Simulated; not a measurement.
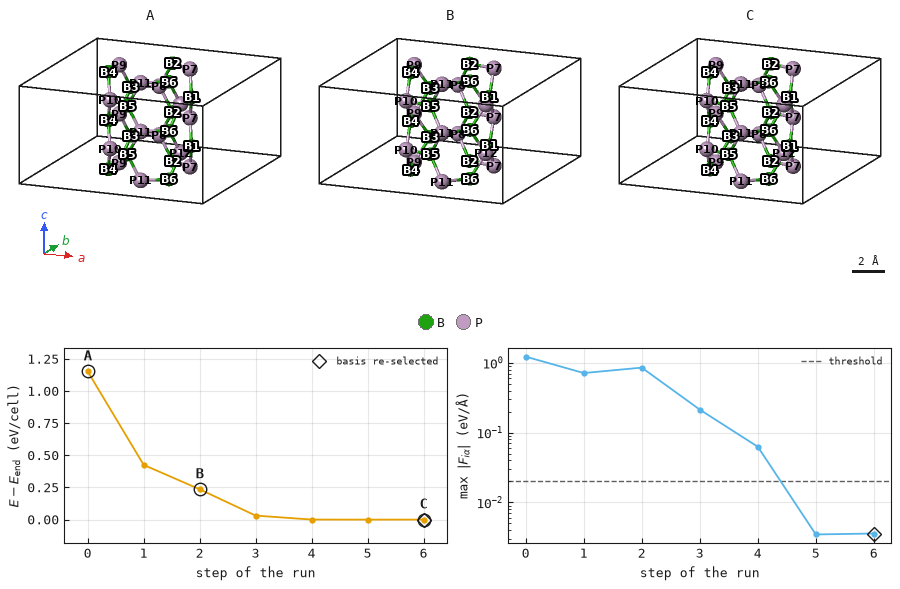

Frames of a relaxation of a wire of composition BP, marked on the history of the run. The picture is a ball-and-stick view of the 2 repeat of the cell, with the vacuum cut short, seen slightly off an axis.

Case: (3,3) tube.

Theory: DFT PBE, scalar-relativistic, plane waves, PAW. (plane-wave cutoff 420 eV; k-point mesh 1 × 1 × 14; occupations gaussian; smearing width 0.05 eV; no spin polarisation; cell relaxed at fixed a, b, alpha, beta, gamma; force threshold 0.02 eV/Å; at most 45 steps)

**Describe the path.**

The energy falls by 1.153 eV per cell of the calculation in 5 accepted moves (6 points after the start). Largest force component: 1.2 eV/Å at the start, 0.0036 eV/Å at the end. At 1 point the geometry stayed and the basis and grid were re-selected for the new cell (energy shift of 0.3 meV per cell of the calculation at most each time). The largest moves relative to the structure's centre, 0.24 Å, are those of P7, P9, P10 and P12. Largest moves by element: P 0.24 Å, B 0.13 Å. Along the periodic axis the drawn cell goes c 6.428 → 6.409 Å (−0.3 %). Some distances before and after: B1–P12 1.818 → 1.876 Å, B1–P7 1.853 → 1.897 Å. Bond angles that change, for instance: B1–P12–B6 115.6° → 105.6°, P7–B1–P12 115.6° → 122.4°, P7–B1–P7 120.3° → 115.3°. Energy changes below include the shifts from bases selected anew. From step 0 to 2: P atoms move most (0.34 Å), energy −0.917 eV per cell of the calculation. From step 2 to 6: P atoms move most (0.11 Å), energy −0.235 eV per cell of the calculation.

```csv
step,"E − E(0), meV/atom","largest force component, eV/Å",note
0,0.00,1.2253,
1,-60.59,0.7133,
2,-76.44,0.8527,
3,-93.48,0.2137,
4,-96.05,0.0628,
5,-96.09,0.0035,
6,-96.06,0.0036,"same geometry, new basis"
```

The PBE cell relaxation behind this (12 atoms in its input) took 33 s of wall time on 4 threads of Arm Neoverse V2, with a peak memory of 1.1 GiB. The command was `dft run input.yaml --threads 4 --pin off --max-ram 11264MiB --backend cpu --events-out ev --progress --plain --runs-dir out`. The host was shared with other jobs. The program was a development build.
